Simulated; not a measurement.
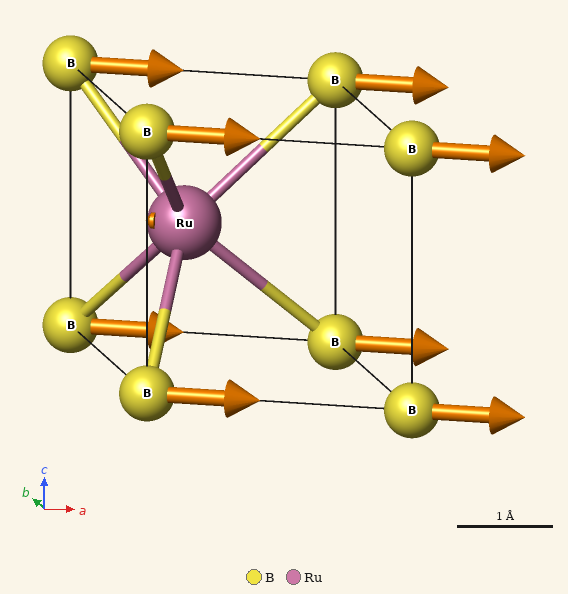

One vibrational mode of crystalline BRu (a generated structure) at the zone centre. The orange arrows are the displacements of the atoms (eigenvector over the root of the mass), of arbitrary overall length and sign. Style: ball-and-stick. Shown: the cell of the calculation, slightly off an axis.

Computed with an electronic-structure code, DFT PBE, scalar-relativistic, plane waves, PAW. Set-up: plane-wave cutoff 420 eV; k-point mesh 24 × 24 × 20; occupations fermi dirac; smearing width 0.15 eV; no spin polarisation.

The frequencies depend somewhat on the k-mesh and the smearing.

Describe the mode and give its frequency.

Answer. This is the E′ mode (doubly degenerate; one member of the set is drawn) at 531 cm⁻¹, the highest optical level, infrared- and Raman-active by symmetry. The B sublattice moves against the Ru sublattice, along a; the kinetic energy is shared as B 90 %, Ru 10 %. The crystal is a metal, so free carriers screen the infrared response.

The PBE phonon run behind this took 2 min of wall time on one thread of Intel Xeon 6975P-C (Granite Rapids), with a peak memory of 1.6 GiB. Launch command: `dft run input.yaml --threads 1 --pin off --max-ram 2560MiB --backend cpu --events-out ev --progress --plain --runs-dir out`. The host was shared, and the program was a development build.
